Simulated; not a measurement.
System: ZnSnN2, space group R-3m, 4 atoms in the primitive cell, relaxed with r2SCAN; unstrained, a = 3.167 Å, c = 15.449 Å (hexagonal axes). All lengths are scaled by the strain listed, and the atoms are relaxed again with r2SCAN. Points keep the names and reduced coordinates of the unstrained primitive cell. PBE, built-in PAW set, no spin polarisation, no spin-orbit coupling, 10×10×10 k mesh, 420 eV cutoff, Fermi-Dirac smearing of 0.02 eV.

At 0 % the direct gaps are 0.85 eV (F), 0.92 eV (Γ), 3.77 eV (Z) and 4.46 eV (L).

Question: How does each gap move from −2 % to +2 %?

Answer: F falls by 0.38 eV, Γ falls by 0.89 eV, Z falls by 0.87 eV and L falls by 0.86 eV. Straight lines through the points have slopes of −93 at F, −223 at Γ, −217 at Z and −216 at L (meV for each 1 % of strain).

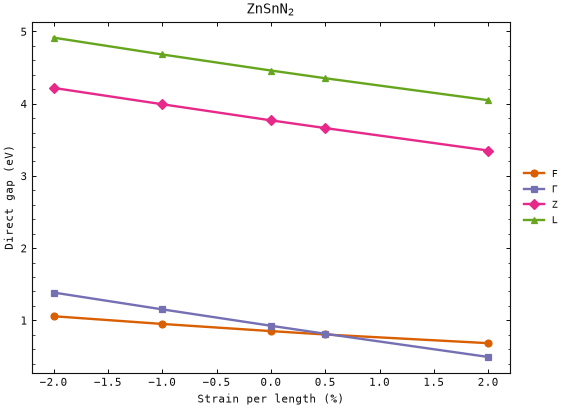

Direct gap at each named k point. The names follow the standardised cell of this lattice; in reduced coordinates of the cell that was run, F is (0.5, 0, 0.5), Z is (0.5, 0.5, 0.5) and L is (0.5, 0, 0).

```
strain  F (eV)  Γ (eV)  Z (eV)  L (eV)
  −2 %    1.06    1.38    4.22    4.91
  −1 %    0.95    1.15    3.99    4.68
   0 %    0.85    0.92    3.77    4.46
+0.5 %    0.80    0.81    3.66    4.35
  +2 %    0.68    0.49    3.35    4.05
```

The smallest gap over all k points computed is 1.03, 0.91, 0.74, 0.62 and 0.28 eV in turn; it lies up to 0.22 eV under the lowest value plotted. LDA, GGA and most meta-GGA functionals understate gaps. The cell was built by a generator and needn't be a form met in nature.

Run times: 5 timed runs behind this (PBE single point; inputs of 4 atoms) needed 1.2 to 12 s of wall time each (median 9.8 s), on 2 to 4 threads of Arm Neoverse V1 or Intel Xeon 6975P-C (Granite Rapids), where recorded. Launch command of the longest: `dft run input.yaml --threads 2 --pin off --max-ram 2211MiB --backend cpu --events-out ev --progress --plain --runs-dir out`. Some hosts were shared, and the program was a development build.
